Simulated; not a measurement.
**Geometry relaxation of HfO2 (part 3 of 3)**

Continued. System: HfO2 (Pbca, 24 atoms in the cell). Method: DFT, PBE, plane-wave PAW, default files, scalar-relativistic, no spin polarisation; cutoff 420 eV, 5×3×5 k-mesh, Fermi–Dirac smearing of 0.02 eV. Its volume is 0.94 times that of the source entry. It belongs to a series of runs on one base structure; here: volume scaled by 0.94, ions relaxed.

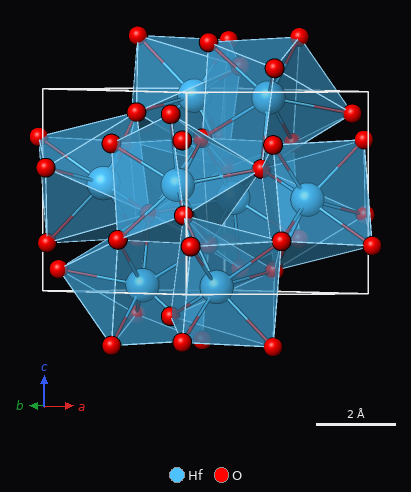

*The geometry at step 4 of the log (polyhedral view of the cell of the calculation, seen at an oblique angle; polyhedra are completed across the faces of the cell).*

### File populations.tsv, continued
```
18	O	0_2S	-	1.665360
18	O	1_2P	-	4.971177
19	O	0_2S	-	1.665360
19	O	1_2P	-	4.971177
20	O	0_2S	-	1.665360
20	O	1_2P	-	4.971177
21	O	0_2S	-	1.665360
21	O	1_2P	-	4.971177
22	O	0_2S	-	1.665360
22	O	1_2P	-	4.971177
23	O	0_2S	-	1.665360
23	O	1_2P	-	4.971177
```

### File v_z.tsv
```
# z_ang	v_es[eV]	v_tot[eV]
# format = dft-planar-average/11
# xc	pbe
# density_cutoff_ev	1680
# datasets	Hf=:simpson_from_first_knot:soft	O=:simpson_from_first_knot:soft
# lattice	4.956509793	0.000000000	0.000000000
# lattice	0.000000000	9.812709968	0.000000000
# lattice	0.000000000	0.000000000	5.120884342
# sites	24
# site	72	3.682236144	8.684616631	4.942288462
# site	72	1.203981248	6.034448321	0.178595880
# site	72	1.274273648	3.778261647	2.739038051
# site	72	3.752528545	1.128093337	2.381846291
# site	72	1.274273648	1.128093337	0.178595880
# site	72	3.752528545	3.778261647	4.942288462
# site	72	3.682236144	6.034448321	2.381846291
# site	72	1.203981248	8.684616631	2.739038051
# site	8	4.236804236	7.808009358	3.143223365
# site	8	1.758549340	6.911055595	1.977660977
# site	8	0.719705557	2.901654373	4.538103148
# site	8	3.197960453	2.004700611	0.582781194
# site	8	0.719705557	2.004700611	1.977660977
# site	8	3.197960453	2.901654373	3.143223365
# site	8	4.236804236	6.911055595	0.582781194
# site	8	1.758549340	7.808009358	4.538103148
# site	8	2.494578083	9.558457604	1.344415774
# site	8	0.016323186	5.160607348	3.776468568
# site	8	2.461931710	4.652102620	1.216026397
# site	8	4.940186607	0.254252364	3.904857944
# site	8	2.461931710	0.254252364	3.776468568
# site	8	4.940186607	4.652102620	1.344415774
# site	8	2.494578083	5.160607348	3.904857944
# site	8	0.016323186	9.558457604	1.216026397
0.000000	8.147633e0	-4.911601e0
0.142247	8.159380e0	-4.795021e0
0.284494	8.332168e0	-4.397195e0
0.426740	8.967975e0	-3.488775e0
0.568987	9.935725e0	-2.235788e0
0.711234	1.077048e1	-1.214174e0
0.853481	1.146080e1	-4.277981e-1
0.995728	1.211502e1	3.141855e-1
1.137974	1.269572e1	9.690162e-1
1.280221	1.301198e1	1.313671e0
1.422468	1.269572e1	9.690162e-1
1.564715	1.211502e1	3.141855e-1
1.706961	1.146080e1	-4.277981e-1
1.849208	1.077048e1	-1.214174e0
1.991455	9.935725e0	-2.235788e0
2.133702	8.967975e0	-3.488775e0
2.275949	8.332168e0	-4.397195e0
2.418195	8.159380e0	-4.795021e0
2.560442	8.147633e0	-4.911601e0
2.702689	8.159380e0	-4.795021e0
2.844936	8.332168e0	-4.397195e0
2.987183	8.967975e0	-3.488775e0
3.129429	9.935725e0	-2.235788e0
3.271676	1.077048e1	-1.214174e0
3.413923	1.146080e1	-4.277981e-1
3.556170	1.211502e1	3.141855e-1
3.698416	1.269572e1	9.690162e-1
3.840663	1.301198e1	1.313671e0
3.982910	1.269572e1	9.690162e-1
4.125157	1.211502e1	3.141855e-1
4.267404	1.146080e1	-4.277981e-1
4.409650	1.077048e1	-1.214174e0
4.551897	9.935725e0	-2.235788e0
4.694144	8.967975e0	-3.488775e0
4.836391	8.332168e0	-4.397195e0
4.978638	8.159380e0	-4.795021e0
```

### Trajectory as extended XYZ (Å, eV, eV/Å), 6 frames, from step=1 to step=6
```
24
Lattice="4.9565 0.0000 0.0000 0.0000 9.8127 0.0000 0.0000 0.0000 5.1209" Properties=species:S:1:pos:R:3:forces:R:3 step=1 energy=-134891.32755
Hf    3.6933    8.6797    4.9410   -0.0176   0.1877   0.1202
Hf    1.2151    6.0394    0.1799   -0.0176  -0.1877  -0.1202
Hf    1.2632    3.7734    2.7404    0.0176   0.1877  -0.1202
Hf    3.7414    1.1330    2.3805    0.0176  -0.1877   0.1202
Hf    1.2632    1.1330    0.1799    0.0176  -0.1877  -0.1202
Hf    3.7414    3.7734    4.9410    0.0176   0.1877   0.1202
Hf    3.6933    6.0394    2.3805   -0.0176  -0.1877   0.1202
Hf    1.2151    8.6797    2.7404   -0.0176   0.1877  -0.1202
O     4.3147    7.7593    3.1955   -0.0681   0.1242  -0.1304
O     1.8364    6.9597    1.9254   -0.0681  -0.1242   0.1304
O     0.6418    2.8530    4.4858    0.0681   0.1242   0.1304
O     3.1201    2.0534    0.6351    0.0681  -0.1242  -0.1304
O     0.6418    2.0534    1.9254    0.0681  -0.1242   0.1304
O     3.1201    2.8530    3.1955    0.0681   0.1242  -0.1304
O     4.3147    6.9597    0.6351   -0.0681  -0.1242  -0.1304
O     1.8364    7.7593    4.4858   -0.0681   0.1242   0.1304
O     2.4925    9.5815    1.3402    0.0031  -0.1969  -0.0264
O     0.0143    5.1375    3.7806    0.0031   0.1969   0.0264
O     2.4640    4.6752    1.2202   -0.0031  -0.1969   0.0264
O     4.9422    0.2312    3.9007   -0.0031   0.1969  -0.0264
O     2.4640    0.2312    3.7806   -0.0031   0.1969   0.0264
O     4.9422    4.6752    1.3402   -0.0031  -0.1969  -0.0264
O     2.4925    5.1375    3.9007    0.0031   0.1969  -0.0264
O     0.0143    9.5815    1.2202    0.0031  -0.1969   0.0264
24
Lattice="4.9565 0.0000 0.0000 0.0000 9.8127 0.0000 0.0000 0.0000 5.1209" Properties=species:S:1:pos:R:3:forces:R:3 step=2 energy=-134891.39390
Hf    3.6856    8.6851    4.9338    0.0569   0.0144   0.1316
Hf    1.2074    6.0340    0.1871    0.0569  -0.0144  -0.1316
Hf    1.2709    3.7787    2.7475   -0.0569   0.0144  -0.1316
Hf    3.7492    1.1276    2.3734   -0.0569  -0.0144   0.1316
Hf    1.2709    1.1276    0.1871   -0.0569  -0.0144  -0.1316
Hf    3.7492    3.7787    4.9338   -0.0569   0.0144   0.1316
Hf    3.6856    6.0340    2.3734    0.0569  -0.0144   0.1316
Hf    1.2074    8.6851    2.7475    0.0569   0.0144  -0.1316
O     4.2859    7.7799    3.1663   -0.0907   0.0901  -0.0186
O     1.8077    6.9392    1.9546   -0.0907  -0.0901   0.0186
O     0.6706    2.8735    4.5150    0.0907   0.0901   0.0186
O     3.1489    2.0328    0.6059    0.0907  -0.0901  -0.0186
O     0.6706    2.0328    1.9546    0.0907  -0.0901   0.0186
O     3.1489    2.8735    3.1663    0.0907   0.0901  -0.0186
O     4.2859    6.9392    0.6059   -0.0907  -0.0901  -0.0186
O     1.8077    7.7799    4.5150   -0.0907   0.0901   0.0186
O     2.4946    9.5637    1.3443    0.0070  -0.0465  -0.0380
O     0.0163    5.1553    3.7765    0.0070   0.0465   0.0380
O     2.4619    4.6574    1.2161   -0.0070  -0.0465   0.0380
O     4.9402    0.2490    3.9048   -0.0070   0.0465  -0.0380
O     2.4619    0.2490    3.7765   -0.0070   0.0465   0.0380
O     4.9402    4.6574    1.3443   -0.0070  -0.0465  -0.0380
O     2.4946    5.1553    3.9048    0.0070   0.0465  -0.0380
O     0.0163    9.5637    1.2161    0.0070  -0.0465   0.0380
24
Lattice="4.9565 0.0000 0.0000 0.0000 9.8127 0.0000 0.0000 0.0000 5.1209" Properties=species:S:1:pos:R:3:forces:R:3 step=3 energy=-134891.42096
Hf    3.6794    8.6846    4.9400    0.0996  -0.0032   0.0537
Hf    1.2011    6.0344    0.1809    0.0996   0.0032  -0.0537
Hf    1.2771    3.7783    2.7413   -0.0996  -0.0032  -0.0537
Hf    3.7554    1.1281    2.3796   -0.0996   0.0032   0.0537
Hf    1.2771    1.1281    0.1809   -0.0996   0.0032  -0.0537
Hf    3.7554    3.7783    4.9400   -0.0996  -0.0032   0.0537
Hf    3.6794    6.0344    2.3796    0.0996   0.0032   0.0537
Hf    1.2011    8.6846    2.7413    0.0996  -0.0032  -0.0537
O     4.2470    7.8125    3.1418   -0.0844  -0.1316  -0.0085
O     1.7687    6.9066    1.9791   -0.0844   0.1316   0.0085
O     0.7095    2.9061    4.5395    0.0844  -0.1316   0.0085
O     3.1878    2.0002    0.5814    0.0844   0.1316  -0.0085
O     0.7095    2.0002    1.9791    0.0844   0.1316   0.0085
O     3.1878    2.9061    3.1418    0.0844  -0.1316  -0.0085
O     4.2470    6.9066    0.5814   -0.0844   0.1316  -0.0085
O     1.7687    7.8125    4.5395   -0.0844  -0.1316   0.0085
O     2.4963    9.5572    1.3458   -0.0169  -0.0083   0.0101
O     0.0180    5.1618    3.7751   -0.0169   0.0083  -0.0101
O     2.4602    4.6509    1.2147    0.0169  -0.0083  -0.0101
O     4.9385    0.2555    3.9062    0.0169   0.0083   0.0101
O     2.4602    0.2555    3.7751    0.0169   0.0083  -0.0101
O     4.9385    4.6509    1.3458    0.0169  -0.0083   0.0101
O     2.4963    5.1618    3.9062   -0.0169   0.0083   0.0101
O     0.0180    9.5572    1.2147   -0.0169  -0.0083  -0.0101
24
Lattice="4.9565 0.0000 0.0000 0.0000 9.8127 0.0000 0.0000 0.0000 5.1209" Properties=species:S:1:pos:R:3:forces:R:3 step=4 energy=-134891.42356
Hf    3.6843    8.6881    4.9436   -0.0624  -0.1307  -0.0309
Hf    1.2060    6.0310    0.1773   -0.0624   0.1307   0.0309
Hf    1.2722    3.7817    2.7378    0.0624  -0.1307   0.0309
Hf    3.7505    1.1246    2.3831    0.0624   0.1307  -0.0309
Hf    1.2722    1.1246    0.1773    0.0624   0.1307   0.0309
Hf    3.7505    3.7817    4.9436    0.0624  -0.1307  -0.0309
Hf    3.6843    6.0310    2.3831   -0.0624   0.1307  -0.0309
Hf    1.2060    8.6881    2.7378   -0.0624  -0.1307   0.0309
O     4.2287    7.8072    3.1423    0.0474   0.0550   0.0086
O     1.7505    6.9118    1.9786    0.0474  -0.0550  -0.0086
O     0.7278    2.9009    4.5390   -0.0474   0.0550  -0.0086
O     3.2061    2.0055    0.5818   -0.0474  -0.0550   0.0086
O     0.7278    2.0055    1.9786   -0.0474  -0.0550  -0.0086
O     3.2061    2.9009    3.1423   -0.0474   0.0550   0.0086
O     4.2287    6.9118    0.5818    0.0474  -0.0550   0.0086
O     1.7505    7.8072    4.5390    0.0474   0.0550  -0.0086
O     2.4919    9.5606    1.3427    0.0197  -0.0169   0.0049
O     0.0137    5.1584    3.7782    0.0197   0.0169  -0.0049
O     2.4646    4.6543    1.2177   -0.0197  -0.0169  -0.0049
O     4.9428    0.2521    3.9032   -0.0197   0.0169   0.0049
O     2.4646    0.2521    3.7782   -0.0197   0.0169  -0.0049
O     4.9428    4.6543    1.3427   -0.0197  -0.0169   0.0049
O     2.4919    5.1584    3.9032    0.0197   0.0169   0.0049
O     0.0137    9.5606    1.2177    0.0197  -0.0169  -0.0049
24
Lattice="4.9565 0.0000 0.0000 0.0000 9.8127 0.0000 0.0000 0.0000 5.1209" Properties=species:S:1:pos:R:3:forces:R:3 step=5 energy=-134891.42811
Hf    3.6822    8.6846    4.9423   -0.0014   0.0169   0.0073
Hf    1.2040    6.0344    0.1786   -0.0014  -0.0169  -0.0073
Hf    1.2743    3.7783    2.7390    0.0014   0.0169  -0.0073
Hf    3.7525    1.1281    2.3818    0.0014  -0.0169   0.0073
Hf    1.2743    1.1281    0.1786    0.0014  -0.0169  -0.0073
Hf    3.7525    3.7783    4.9423    0.0014   0.0169   0.0073
Hf    3.6822    6.0344    2.3818   -0.0014  -0.0169   0.0073
Hf    1.2040    8.6846    2.7390   -0.0014   0.0169  -0.0073
O     4.2368    7.8080    3.1432    0.0039   0.0028   0.0003
O     1.7585    6.9111    1.9777    0.0039  -0.0028  -0.0003
O     0.7197    2.9017    4.5381   -0.0039   0.0028  -0.0003
O     3.1980    2.0047    0.5828   -0.0039  -0.0028   0.0003
O     0.7197    2.0047    1.9777   -0.0039  -0.0028  -0.0003
O     3.1980    2.9017    3.1432   -0.0039   0.0028   0.0003
O     4.2368    6.9111    0.5828    0.0039  -0.0028   0.0003
O     1.7585    7.8080    4.5381    0.0039   0.0028  -0.0003
O     2.4946    9.5585    1.3444    0.0011   0.0010   0.0007
O     0.0163    5.1606    3.7765    0.0011  -0.0010  -0.0007
O     2.4619    4.6521    1.2160   -0.0011   0.0010  -0.0007
O     4.9402    0.2543    3.9049   -0.0011  -0.0010   0.0007
O     2.4619    0.2543    3.7765   -0.0011  -0.0010  -0.0007
O     4.9402    4.6521    1.3444   -0.0011   0.0010   0.0007
O     2.4946    5.1606    3.9049    0.0011  -0.0010   0.0007
O     0.0163    9.5585    1.2160    0.0011   0.0010  -0.0007
24
Lattice="4.9565 0.0000 0.0000 0.0000 9.8127 0.0000 0.0000 0.0000 5.1209" Properties=species:S:1:pos:R:3:forces:R:3 step=6 energy=-134891.42811
Hf    3.6822    8.6846    4.9423   -0.0020   0.0148   0.0066
Hf    1.2040    6.0344    0.1786   -0.0020  -0.0148  -0.0066
Hf    1.2743    3.7783    2.7390    0.0020   0.0148  -0.0066
Hf    3.7525    1.1281    2.3818    0.0020  -0.0148   0.0066
Hf    1.2743    1.1281    0.1786    0.0020  -0.0148  -0.0066
Hf    3.7525    3.7783    4.9423    0.0020   0.0148   0.0066
Hf    3.6822    6.0344    2.3818   -0.0020  -0.0148   0.0066
Hf    1.2040    8.6846    2.7390   -0.0020   0.0148  -0.0066
O     4.2368    7.8080    3.1432    0.0038   0.0027   0.0003
O     1.7585    6.9111    1.9777    0.0038  -0.0027  -0.0003
O     0.7197    2.9017    4.5381   -0.0038   0.0027  -0.0003
O     3.1980    2.0047    0.5828   -0.0038  -0.0027   0.0003
O     0.7197    2.0047    1.9777   -0.0038  -0.0027  -0.0003
O     3.1980    2.9017    3.1432   -0.0038   0.0027   0.0003
O     4.2368    6.9111    0.5828    0.0038  -0.0027   0.0003
O     1.7585    7.8080    4.5381    0.0038   0.0027  -0.0003
O     2.4946    9.5585    1.3444    0.0011   0.0010   0.0007
O     0.0163    5.1606    3.7765    0.0011  -0.0010  -0.0007
O     2.4619    4.6521    1.2160   -0.0011   0.0010  -0.0007
O     4.9402    0.2543    3.9049   -0.0011  -0.0010   0.0007
O     2.4619    0.2543    3.7765   -0.0011  -0.0010  -0.0007
O     4.9402    4.6521    1.3444   -0.0011   0.0010   0.0007
O     2.4946    5.1606    3.9049    0.0011  -0.0010   0.0007
O     0.0163    9.5585    1.2160    0.0011   0.0010  -0.0007
```

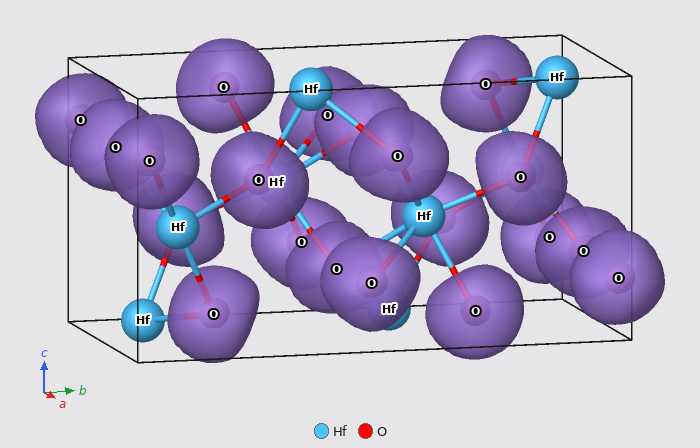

*Isosurface of the electron localisation function at 0.6 (purple), seen slightly off an axis. Only the valence region is drawn (cores and ρ < 0.01 e/Å³ removed). Sticks mark near contacts. The outline is the cell set on symmetry axes.*

Profiles from the grid: Hf–O (2.01 Å): the ELF peaks at about 0.85 in the valence shell of O, 0.6 Å from its nucleus, and drops to about 0.20 between the two atoms. Hf–O (2.08 Å): the ELF peaks at about 0.85 in the valence shell of O, 0.6 Å from its nucleus, and drops to about 0.20 between the two atoms. The fields are those of the smooth PAW valence density.

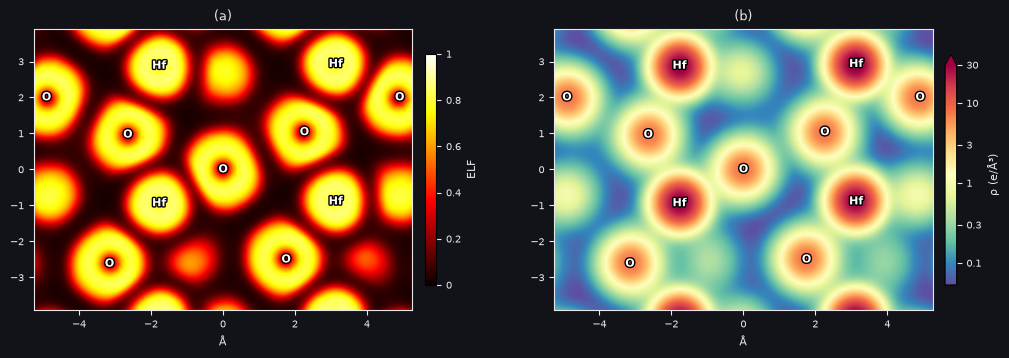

*(a) ELF; (b) valence pseudo-density on the (101) plane of the conventional cell.*

Hf–O (2.01 Å): the density is about 0.95 e/Å³ at the midpoint; the ELF peaks at about 0.85 in the valence shell of O, 0.6 Å from its nucleus, and drops to about 0.20 between the two atoms. Hf–O (2.09 Å): ρ is about 0.75 e/Å³ halfway; the ELF peaks at about 0.85 in the valence shell of O, 0.6 Å from its nucleus, and drops to about 0.20 between the two atoms. Hf–O (2.12 Å): the density is about 0.69 e/Å³ at the midpoint; the ELF peaks at about 0.85 in the valence shell of O, 0.6 Å from its nucleus, and drops to about 0.15 between the two atoms. Hf–O (2.18 Å): ρ is about 0.59 e/Å³ halfway; the ELF peaks at about 0.80 in the valence shell of O, 0.6 Å from its nucleus, and drops to about 0.15 between the two atoms. Away from the nuclei the density in this plane falls to 0.05 e/Å³ at its lowest. The strong features right at Hf lie inside the PAW spheres (semicore, d or f shells) and say nothing about bonding.

This output came from the following input.

### Input file
```yaml
crystal:
  lattice:
    - [4.9565097929, 0.0, 0.0]
    - [0.0, 9.8127099682, 0.0]
    - [0.0, 0.0, 5.1208843419]
  atoms:
    - { symbol: Hf, position: [0.7451451983, 0.8845375016, 0.9648639152] }
    - { symbol: Hf, position: [0.2451451983, 0.6154624984, 0.0351360848] }
    - { symbol: Hf, position: [0.2548548017, 0.3845375016, 0.5351360848] }
    - { symbol: Hf, position: [0.7548548017, 0.1154624984, 0.4648639152] }
    - { symbol: Hf, position: [0.2548548017, 0.1154624984, 0.0351360848] }
    - { symbol: Hf, position: [0.7548548017, 0.3845375016, 0.9648639152] }
    - { symbol: Hf, position: [0.7451451983, 0.6154624984, 0.4648639152] }
    - { symbol: Hf, position: [0.2451451983, 0.8845375016, 0.5351360848] }
    - { symbol: O, position: [0.8705067731, 0.7907435841, 0.6240161033] }
    - { symbol: O, position: [0.3705067731, 0.7092564159, 0.3759838967] }
    - { symbol: O, position: [0.1294932269, 0.2907435841, 0.8759838967] }
    - { symbol: O, position: [0.6294932269, 0.2092564159, 0.1240161033] }
    - { symbol: O, position: [0.1294932269, 0.2092564159, 0.3759838967] }
    - { symbol: O, position: [0.6294932269, 0.2907435841, 0.6240161033] }
    - { symbol: O, position: [0.8705067731, 0.7092564159, 0.1240161033] }
    - { symbol: O, position: [0.3705067731, 0.7907435841, 0.8759838967] }
    - { symbol: O, position: [0.5028771792, 0.9764425487, 0.2617207594] }
    - { symbol: O, position: [0.0028771792, 0.5235574513, 0.7382792406] }
    - { symbol: O, position: [0.4971228208, 0.4764425487, 0.2382792406] }
    - { symbol: O, position: [0.9971228208, 0.0235574513, 0.7617207594] }
    - { symbol: O, position: [0.4971228208, 0.0235574513, 0.7382792406] }
    - { symbol: O, position: [0.9971228208, 0.4764425487, 0.2617207594] }
    - { symbol: O, position: [0.5028771792, 0.5235574513, 0.7617207594] }
    - { symbol: O, position: [0.0028771792, 0.9764425487, 0.2382792406] }
kpoints:
  mp_grid: { grid: [5, 3, 5] }
scf:
  occupations: { method: fermi_dirac, width: 0.02 }
hamiltonian:
  xc: pbe
  pseudopotentials: { kind: paw }
output:
  forces: true
  stress: true
  populations: true
  efg:
    quadrupole_moments_barn: { Hf: 3.365, O: -0.02558 }
    contact_densities: true
  write_density: true
  write_potential: true
  elf: true
  volumetric_format: npy
relax:
  f_tol: 0.02
  max_steps: 60
```

Launched with:
```bash
dft run input.yaml --threads 4 --pin off --max-ram 8192MiB --backend cpu --events-out ev --progress --plain --runs-dir out
```

### Key numbers

- outcome: converged
- space group (tolerance 0.01 Å): Pbca (61)
- electrons treated: 304
- free energy: −134891.4281 eV
- Fermi energy: 18.444 eV
- gap on the k-point mesh: 4.57 eV
- pressure: 22.04 GPa
- final volume: 249.06 Å³
- field gradient V_zz (10²¹ V/m²): Hf 13.58, Hf 13.58, Hf 13.58, Hf 13.58, Hf 13.58, Hf 13.58, Hf 13.58, Hf 13.58 (the first 8 of 24 sites)
- largest force (length of the vector) at the end: 0.016 eV/Å
- final cell: a = 4.957 Å, b = 9.813 Å, c = 5.121 Å, α = 90.00°, β = 90.00°, γ = 90.00°
- hardware: 4 threads of AMD EPYC (Zen 5), 64 GiB of memory available, shared host
- wall time: 33 s (CPU time 2.1 min)
- peak memory: 1.7 GiB

### Remarks

The program warns: the field gradients leave out spin–orbit coupling; the SCF threshold is looser than advised for the printed stress. Spin–orbit coupling is left out, which matters for Hf. The cell is under a pressure of 22 GPa at this level, so it is not at its volume of zero pressure.
